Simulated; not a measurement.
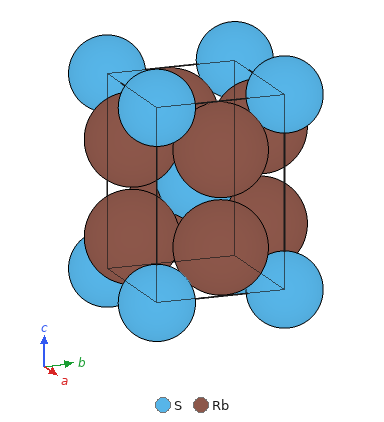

This space-filling model is shown slightly off an axis. The box is the conventional unit cell; atoms on or close to its faces, edges and corners are drawn wherever they repeat.

Rb2S, space group I4/mmm (No. 139), a = 5.257 Å, b = 5.257 Å, c = 7.769 Å, α = 90.00°, β = 90.00°, γ = 90.00°. It goes back to a structure type filled with these elements by a generator (whether the compound takes this form wasn't checked). The cell was then strained or its atoms displaced on purpose. An electronic-structure calculation with the program was run on it.

This one geometry was computed with an electronic-structure code (DFT, plane waves, PAW) at three levels of theory: r2SCAN, PBE and HSE06. It was relaxed with r2SCAN and then strained.

> How does the band gap change with the level of theory?

PBE: a gap of 2.19 eV, indirect; r2SCAN: a gap of 2.53 eV, indirect; HSE06: a gap of 3.11 eV, indirect.

> Collect the results in a table.

| level | cutoff (eV) | k-mesh of the run's cell | gap (eV) | pressure (GPa) |
| --- | --- | --- | --- | --- |
| r2SCAN | 500 | 6×6×6 | 2.53 | 1.9 |
| PBE | 420 | 6×6×6 | 2.19 | 2.2 |
| HSE06 | 420 | 4×4×4 | 3.11 | 1.9 |

Gaps are taken on the k-mesh, the band path or extra points of each run.

Wall time of the runs with 3 atoms in the input: PBE single point, 1.2 s; r2SCAN single point, 2.7 s; HSE06 single point, 22 s. They ran on 4 threads (processor not recorded). This isn't a like-for-like benchmark. The program was a development build.
